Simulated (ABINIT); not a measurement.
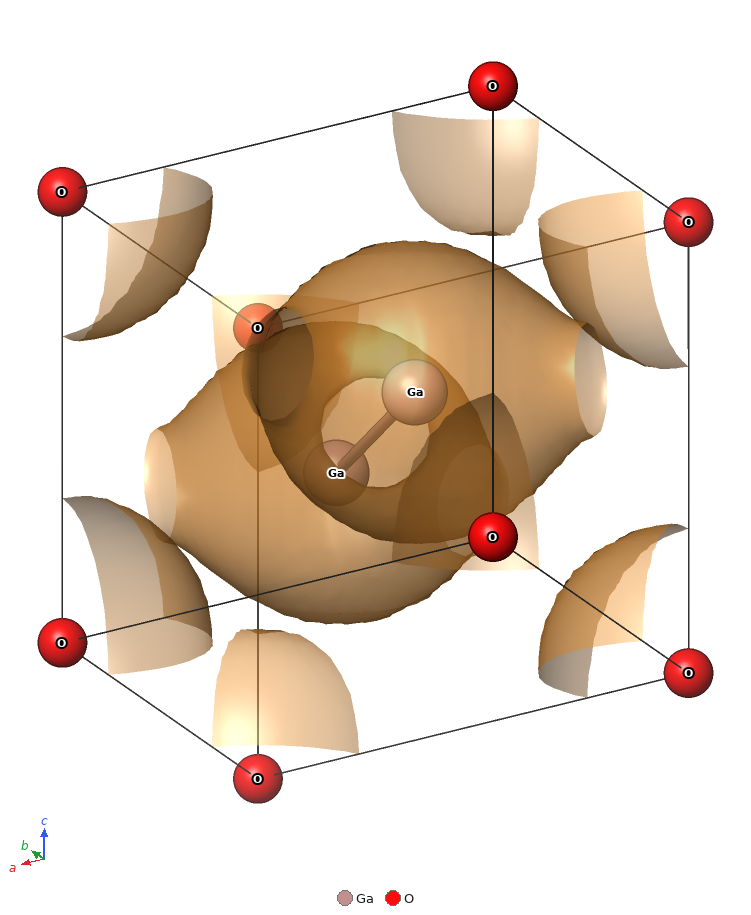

*Ga2O. Isosurface of the valence electron density at 0.3 e/Å³ (orange), seen at an oblique angle. Sticks mark near contacts.*

Space group P6/mmm; a cell that goes back to a database of computed crystals (as listed there, or changed since), not necessarily the ambient phase; a generated structure, not necessarily the stable one; computed pressure about 2 GPa in this cell.

These are results of Kohn-Sham DFT of a periodic cell, RPBE, JTH PAW PBE v2.0 in ABINIT 10.8.3, not measurements.

Core electrons are frozen (PAW), and the valence fields are smoothed inside the atomic spheres.

What does this surface tell about the bonding?

At this value the density is joined into sheets; it holds about 85 % of the electrons treated as valence. It bridges the shortest Ga–Ga (2.45 Å) contacts, where the density stays above the isovalue. It is pinched off along the shortest Ga–O (2.89 Å) contacts. On the grid the lowest density along these lines, outside the cores, is 0.36 e/Å³ (Ga–Ga, 2.45 Å) and 0.12 e/Å³ (Ga–O, 2.89 Å).

Timing: the RPBE single point behind this (3 atoms in its input) needed 49 s on one thread of Arm Neoverse V2. Command: `abinit run.abi > log 2>&1`. The host was shared, so the time is rough.
